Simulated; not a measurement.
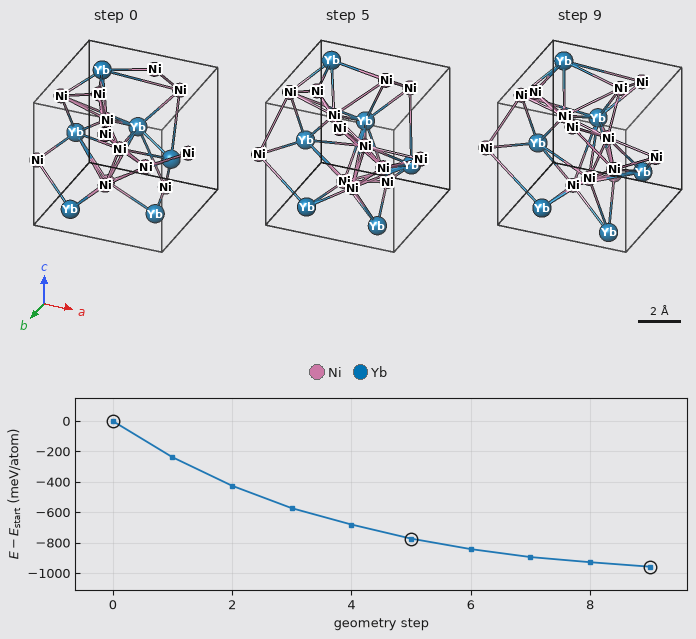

Frames of a relaxation of an amorphous cell of composition YbNi2 (coarse preliminary run), marked on the history of the run. Style: ball-and-stick. Shown: the cell of the calculation, from a free direction.

All numbers below come from DFT PBEsol, scalar-relativistic, plane waves, PAW. Settings: plane-wave cutoff 420 eV; k-point mesh 1 × 1 × 1; occupations gaussian; smearing width 0.1 eV; no spin polarisation; atoms relaxed in a fixed cell; force threshold 0.3 eV/Å; at most 10 steps.

### Describe the path.

The relaxation stopped without meeting its thresholds, so the last structure isn't shown to be converged. It used up its limit of 10 steps. A Ni atom moves most: 1.36 Å along [−3 1 0]. Largest moves by element: Ni 1.36 Å, Yb 1.07 Å. The cell stays as it was. Among the contacts that change: Ni–Ni 5.450 → 3.047 Å, Ni–Ni 4.591 → 2.797 Å, Ni–Ni 4.155 → 2.421 Å, Ni–Yb 4.820 → 3.342 Å. New near contacts form, among them: Ni–Ni (3.18 → 2.29 Å), Ni–Ni (3.18 → 2.35 Å), Ni–Ni (3.35 → 2.30 Å), Ni–Ni (3.64 → 2.41 Å). Near contacts open, among them: Yb–Yb (2.33 → 3.41 Å). Bond angles that change, for instance: Ni–Ni–Ni 127.4° → 70.6°, Ni–Ni–Ni 129.6° → 174.9°, Ni–Ni–Yb 164.4° → 121.4°. The energy falls by 957 meV per atom in 9 geometry steps. The largest force component goes from 4.6 to 0.43 eV/Å. The run took 30 s on 8 threads of Arm Neoverse V1, with other jobs on the host, peak memory 0.56 GiB. From step 0 to 5: Ni and Yb atoms move most (0.78 Å), energy −773 meV per atom. From step 5 to 9: a Ni atom moves most (0.72 Å), energy −184 meV per atom.

| step | E − E(0), meV/atom | largest force component, eV/Å |
| --- | --- | --- |
| 0 | 0.00 | 4.5929 |
| 1 | -237.56 | 3.0078 |
| 2 | -425.24 | 1.7961 |
| 3 | -572.59 | 1.6557 |
| 4 | -680.10 | 1.3285 |
| 5 | -772.69 | 1.0550 |
| 6 | -841.64 | 0.8346 |
| 7 | -893.96 | 0.7554 |
| 8 | -927.75 | 0.6645 |
| 9 | -957.16 | 0.4342 |

Limits of the set-up: the k-point mesh may be coarse for a cell with partly filled bands; the periodic images lie only 6.7 Å apart, so the values are limited by the cell's size; an element that often carries a moment was run without spin polarisation; 4f states are treated without a Hubbard U.
